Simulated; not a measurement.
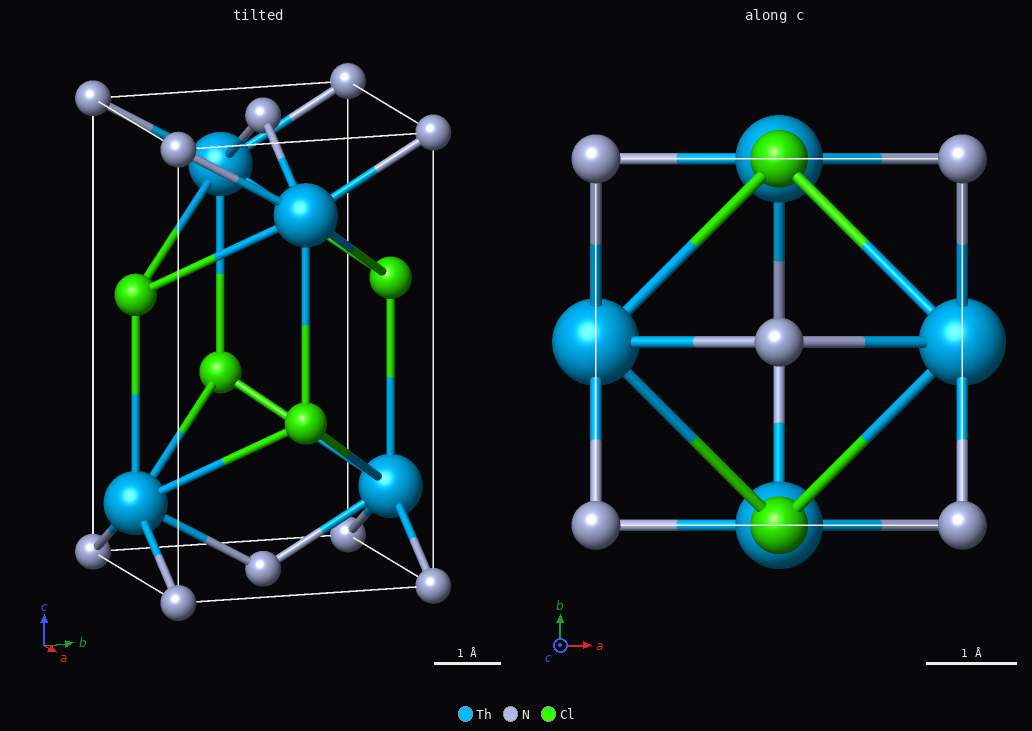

Structure drawing (ball-and-stick), viewed slightly off an axis and along the c axis. The conventional unit cell is outlined; an atom on or near a face, edge or corner is repeated at each equivalent position.

ThNCl, PbFCl type, space group P4/nmm (No. 129), a = 4.095 Å, b = 4.095 Å, c = 7.049 Å, α = 90.00°, β = 90.00°, γ = 90.00°. The structure comes from a structure type filled with these elements by a generator (whether the compound takes this form wasn't checked). Earlier steps of the study may have refined or changed the cell and positions. The program was used for an electronic-structure calculation on it.

This one geometry was computed with an electronic-structure code (DFT, plane waves, PAW) at five levels of theory: PBE with spin-orbit coupling, r2SCAN, PBEsol, LDA and HSE06.

> Which level gives the highest pressure at this volume, and what does that say about its equilibrium volume?

Highest: PBE with spin-orbit coupling (-0.3 GPa) and r2SCAN (-0.7 GPa), which points to the largest equilibrium volume. Lowest, with the smallest volume: LDA (-6.7 GPa). Levels within 0.5 GPa of each other can't be told apart.

> How does the band gap change with the level of theory?

LDA: a gap of 2.39 eV on the k-mesh; PBEsol: a gap of 2.43 eV on the k-mesh; PBE with spin-orbit coupling: a gap of 2.51 eV on the k-mesh; r2SCAN: a gap of 2.86 eV on the k-mesh; HSE06: a gap of 3.70 eV on the k-mesh.

> Collect the results in a table.

| level | cutoff (eV) | k-mesh of the run's cell | gap (eV) | pressure (GPa) |
| --- | --- | --- | --- | --- |
| PBE with spin-orbit coupling | 420 | 6×6×4 | 2.51 | -0.3 |
| r2SCAN | 500 | 6×6×4 | 2.86 | -0.7 |
| PBEsol | 420 | 6×6×4 | 2.43 | -4.3 |
| LDA | 420 | 6×6×4 | 2.39 | -6.7 |
| HSE06 | 420 | 4×4×4 | 3.70 | -2.1 |

Gaps are taken on the k-mesh, the band path or extra points of each run.

Wall times with 6 atoms in the input: LDA single point, 3.4 s; PBEsol single point, 3.9 s; r2SCAN single point, 5.7 s; PBE single point with spin-orbit coupling, 19 s; HSE06 single point, 77 s. They ran on 4 threads (processor not recorded). Each time covers all that its run computed. The program was a development build.
